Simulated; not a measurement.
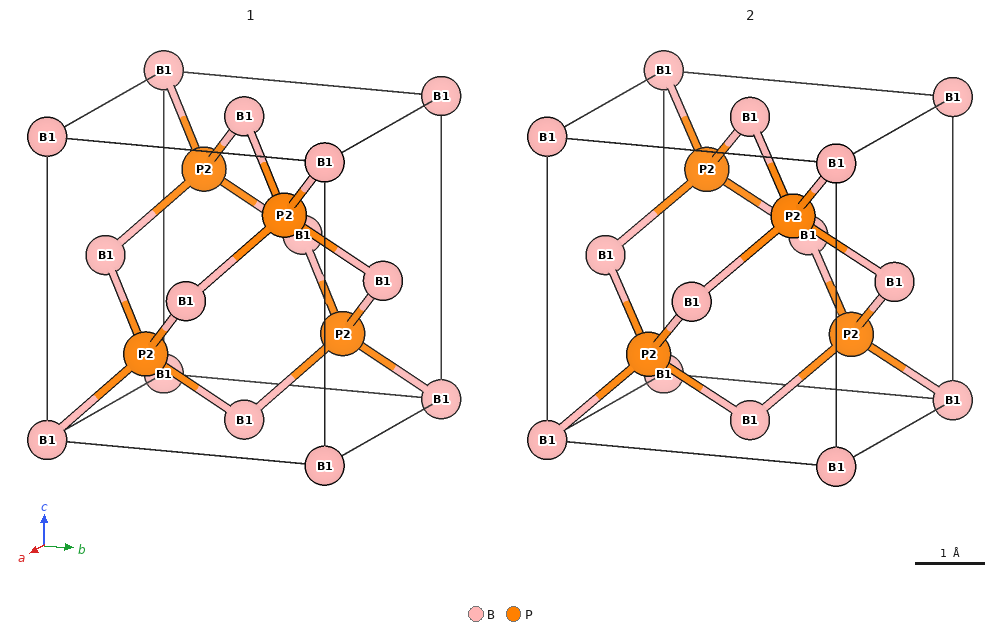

Two geometries of a crystal of BP (built on the zincblende type) at its r2SCAN-relaxed geometry: one is the relaxed structure, the other was perturbed away from it. A ball-and-stick model of the conventional cell (4 times the calculation's cell), seen slightly off an axis. Lengths and directions refer to the drawn axes.

The calculation used an electronic-structure code, DFT, r2SCAN, plane waves, PAW. Set-up: plane-wave cutoff 500 eV; k-point mesh 10 × 10 × 10; occupations fixed; no spin polarisation.

Which is the distorted one, and what does the distortion cost?

Structure 1 is the perturbed one. The cell is strained by −4.0 % along b and none across it (volume −4.0 %). The atoms were relaxed with r2SCAN under that strain, and this is a single point on that geometry. Among the bonded contacts that change: B–P 1.964 → 1.939 Å. The space group (tolerance 0.01 Å) goes from F-43m (No. 216) to I-4m2 (No. 119). It costs 21.6 meV per atom. The pressure goes from 0.0 to 7.4 GPa. The principal stresses (compression positive) are 15.1 GPa along b and 3.6 GPa across it. All forces vanish by symmetry.

Time and hardware: of two timed runs behind this (r2SCAN single point; inputs of 2 atoms), the shorter took 1.3 s of wall time and the longer 2 s, on 2 threads of AMD EPYC 7R13 (Zen 3). The hosts were shared with other jobs. The program was a development build.
